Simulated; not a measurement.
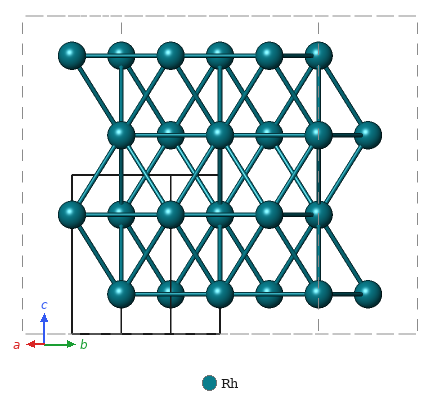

Rh (P6_3/mmc, No. 194): the geometry relaxed with the program, DFT, r2SCAN, plane waves (500 eV) with PAW, scalar-relativistic; the starting structure was generated, so it need not be a known form of this composition.

```xyz
2
Lattice="2.7035 0.0000 0.0000 -1.3518 2.3413 0.0000 0.0000 0.0000 4.3569" Properties=species:S:1:pos:R:3 pbc="T T T"
Rh    0.0000    1.5609    1.0892
Rh    1.3518    0.7804    3.2677
```

> What will a map of the projected electrostatic potential along [210] show? Computed as the sum of neutral-atom potentials (tabulated electron scattering factors, B = 0.3 Å²) projected along the beam and smoothed by 0.25 Å; brighter is more positive.

The columns repeat on a rectangular net of 1.35 × 2.18 Å (plane group p2mm). All columns are alike (Rh). The shortest distance between visible columns is 1.35 Å in projection. Along the beam the structure repeats every 4.68 Å (by the cell; the image doesn't show it).

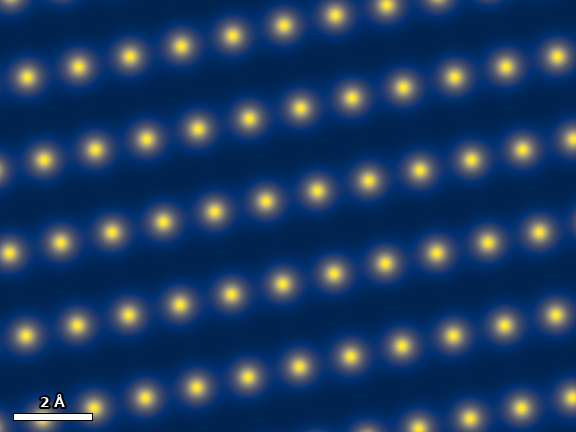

The simulated image.

> What mean inner potential do neutral atoms give for this crystal?

About 32 V (the sum of the forward scattering factors over the cell volume; bonding usually lowers the true value).

Run time: the r2SCAN relaxation behind this (2 atoms in its input) took 32 s (wall time) on one thread of Intel Xeon Platinum 8259CL (Skylake/Cascade Lake). Command: `dft run input.yaml --threads 1 --pin off --max-ram 3584MiB --backend cpu --events-out ev --progress --plain --runs-dir out`. The host was shared, so the time is rough. The program was a development build.
